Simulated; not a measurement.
W

Input

```
crystal:
  lattice:
    - [4.6838338769, 0.0, 0.0]
    - [-2.3419169384, 4.0563191245, 0.0]
    - [0.0, 0.0, 2.5999142975]
  atoms:
    - { symbol: W, position: [1.0, 0.0, 0.0] }
    - { symbol: W, position: [0.3333333333, 0.6666666667, 0.5] }
    - { symbol: W, position: [0.6666666667, 0.3333333333, 0.5] }
hamiltonian:
  xc: blyp
  pseudopotentials:
    kind: paw
    paw:
      W: "pseudopotentials/W.paw"
basis:
  ecutwfc: 420
  fft_grid_basis: typed
kpoints:
  mp_grid: { grid: [9, 9, 13], shift: [0, 0, 0] }
magnetization:
  spin_polarized: false
scf:
  occupations: { method: fermi_dirac, width: 0.1 }
  lower_state_search: "off"
output:
  stress: true
  write_density: true
  write_potential: true
  elf: true
  volumetric_format: npy
```

Launched as:

```sh
dft run input.yaml --threads 2 --pin off --max-ram 5120MiB --backend cpu --events-out ev --progress --plain --runs-dir out
```

Below, planes, directions and counts refer to the conventional cell (a = 4.68 Å, b = 4.68 Å, c = 2.60 Å, α = 90.00°, β = 90.00°, γ = 120.00°).

Space group P6/mmm; set up as W, omega (AlB2-type); a generated structure, not necessarily the stable one; changed on purpose from its base cell (volume × 0.96); computed pressure about 11 GPa in this cell.

All numbers below come from DFT, BLYP, plane waves (420 eV) with PAW, scalar-relativistic.

What will maps of the valence pseudo-density and electron localisation function show?

W–W (2.60 Å): ρ at the midpoint is about 0.54 e/Å³; the ELF is about 0.40 at the midpoint.

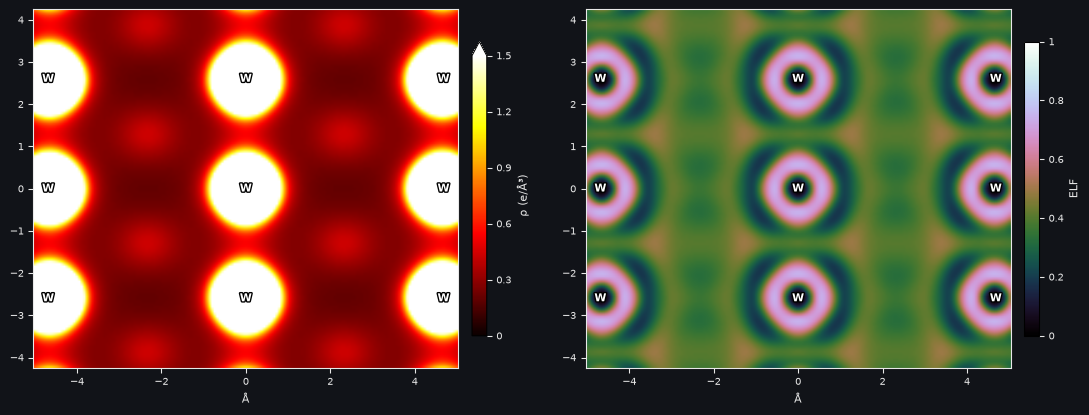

Computed valence pseudo-density and electron localisation function on the (010) plane of the conventional cell, in this order. 

Cost: the BLYP equation of state behind this (3 atoms in its input) took 7.1 s on 2 threads of AMD EPYC 7R43 (Zen 3). The host was shared, and the program was a development build.
